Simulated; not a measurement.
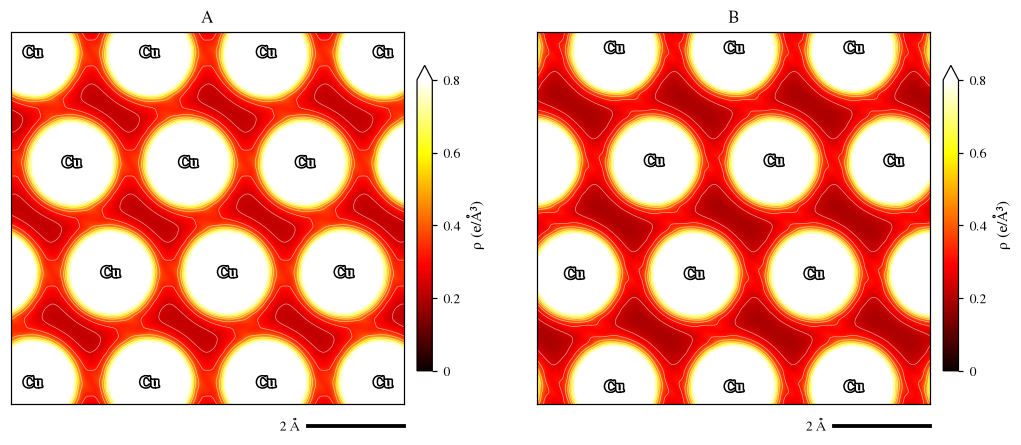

Cu. The valence charge density (pseudo) of two cells that differ in size, on the (010) plane of each (indices in the axes of the calculation cell), at one length scale and on one colour scale; one has 10.9 and the other 11.8 Å³ an atom.

The calculation used an electronic-structure code, DFT, LDA (PW92), plane waves (420 eV) with PAW, scalar-relativistic.

In a PAW calculation such maps are meaningful between the atoms, not at the nuclei.

The larger cell:

```yaml
crystal:
  lattice:
    - [-1.43419, 1.43419, 1.43419]
    - [1.43419, -1.43419, 1.43419]
    - [1.43419, 1.43419, -1.43419]
  atoms:
    - { symbol: Cu, position: [0.00000, 0.00000, 0.00000] }
```

The smaller cell: a = 2.421 Å, b = 2.421 Å, c = 2.421 Å, α = 109.47°, β = 109.47°, γ = 109.47°.

### Which is the denser cell? Describe the effect of the change.

Panel A is the smaller cell, by 7 % in volume. From the larger cell to the smaller, the shortest Cu–Cu contact goes from 2.48 to 2.42 Å, and the density at its midpoint from 0.29 to 0.33 e/Å³.

Run times: of two timed runs behind this, the shorter needed 1.7 s of wall time and the longer 3 s, on 2 threads of AMD EPYC 7R13 (Zen 3). The hosts were shared with other jobs. The program was a development build.
